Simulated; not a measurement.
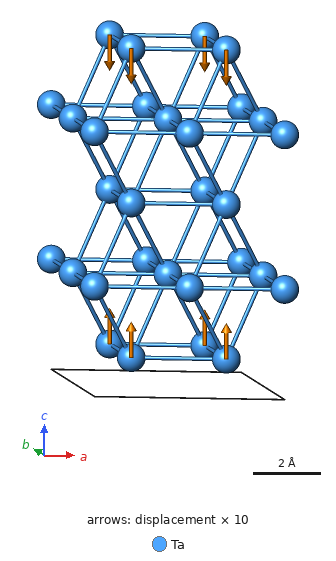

A relaxation of a slab of composition Ta (cut from the Im-3m phase). The starting structure is drawn; orange arrows show the displacements, magnified 10 times.

The picture is a ball-and-stick view of the 2 × 2 repeat of the cell, outlined in the plane, without the vacuum, seen slightly off an axis.

The slab is the (1 1 0) face of Ta.

Level of theory: DFT PBE, scalar-relativistic, plane waves, PAW.

Input
```yaml
crystal:
  lattice:
    - [2.8743851027, 0.0, 0.0]
    - [-0.9581283676, 2.7099962638, 0.0]
    - [0.0, 0.0, 24.3877024344]
  atoms:
    - { symbol: Ta, position: [0.5, 0.5, 0.3075320449] }
    - { symbol: Ta, position: [0.0, 0.0, 0.4037660224] }
    - { symbol: Ta, position: [0.5, 0.5, 0.5] }
    - { symbol: Ta, position: [0.0, 0.0, 0.5962339776] }
    - { symbol: Ta, position: [0.5, 0.5, 0.6924679551] }
basis:
  ecutwfc: 420
kpoints:
  mp_grid: { grid: [13, 13, 1] }
hamiltonian:
  xc: pbe
scf:
  occupations: { method: gaussian, width: 0.1 }
output:
  forces: true
  eigenvalues: true
  write_density: true
  write_potential: true
  elf: true
  volumetric_format: npy
relax:
  adjacent_minimum: "off"
  f_tol: 0.02
  max_steps: 60
efield:
  axis: 3
  dipole_correction: true
  ramp_width: 0.04
```

Run as
```bash
dft run input.yaml --threads 2 --pin off --max-ram 5120MiB --backend cpu --events-out ev --progress --plain --runs-dir out
```

What did the optimiser do to the structure, and how much energy did it gain?

Over 3 accepted moves (4 points after the start) the energy falls by 57.3 meV per cell of the calculation. The largest force component goes from 0.52 to 0.002 eV/Å. The line search rejected the trial step at point 1 of the run, counted from 0. The largest moves, 0.11 Å, are those of Ta1 and Ta5. Ta5 goes along the normal (−c). The cell stays as it was. Among the contacts that change: Ta1–Ta2 2.874 → 2.790 Å, Ta1–Ta2 (another image) 3.319 → 3.246 Å. Among the angles between lasting bonds that change: Ta4–Ta5–Ta4 70.5° → 73.0°. The run took 100 s on 2 threads of Arm Neoverse V2 (shared host), peak memory 0.56 GiB.
